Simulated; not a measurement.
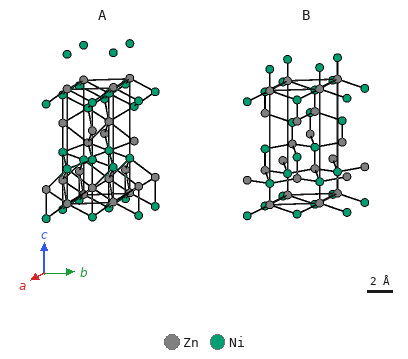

Two geometries of solid ZnNi (a generated structure, set up in P6_3mc), drawn at one scale. One is the start of a relaxation, the other its converged end. A ball-and-stick model of the cell of the calculation, seen slightly off an axis.

All numbers below come from DFT PBE, scalar-relativistic, plane waves, PAW. (plane-wave cutoff 420 eV; k-point mesh 12 × 12 × 5; occupations gaussian; smearing width 0.1 eV; no spin polarisation; cell and atoms relaxed; force threshold 0.01 eV/Å; at most 45 steps)

> Which one is relaxed?

Structure A is the relaxed one. Case: stacking ABCB. The largest moves relative to the cell, 1.14 Å, are those of Ni atoms. Largest moves by element: Ni 1.14 Å, Zn 0.87 Å. The volume changes by −13.7 %, with a = b 4.097 → 3.799 Å (−7.3 %), c 9.462 → 9.498 Å (+0.4 %). Some distances before and after: Ni–Zn 1.774 → 2.871 Å, Ni–Ni 3.345 → 2.379 Å, Zn–Zn 3.345 → 2.635 Å, Ni–Zn 1.774 → 2.331 Å. New near contacts form: Ni–Ni (3.35 → 2.38 Å), Ni–Zn (2.96 → 2.42 Å). Near contacts open: Ni–Zn (1.77 → 2.87 Å). Among the angles between lasting bonds that change: Ni–Zn–Ni 104.0° → 57.3°, Zn–Ni–Zn 114.3° → 93.5°, Ni–Zn–Ni 114.3° → 93.5°. The space group stays P6_3mc (No. 186). After 14 accepted moves (17 points after the start) the energy has fallen by 1658 meV per atom. Largest force component: 13 eV/Å at the start, 0.001 eV/Å at the end. The pressure goes from 28.91 to 0.00 GPa. The line search rejected the trial step at point 10 of the run, counted from 0. At 2 points the geometry stayed and the basis and grid were re-selected for the new cell (energy shift of 1.1 meV per atom at most each time). The run took 5.2 min on 2 threads of AMD EPYC 9R45 96-Core Processor (Zen 5) (shared host), peak memory 0.77 GiB.
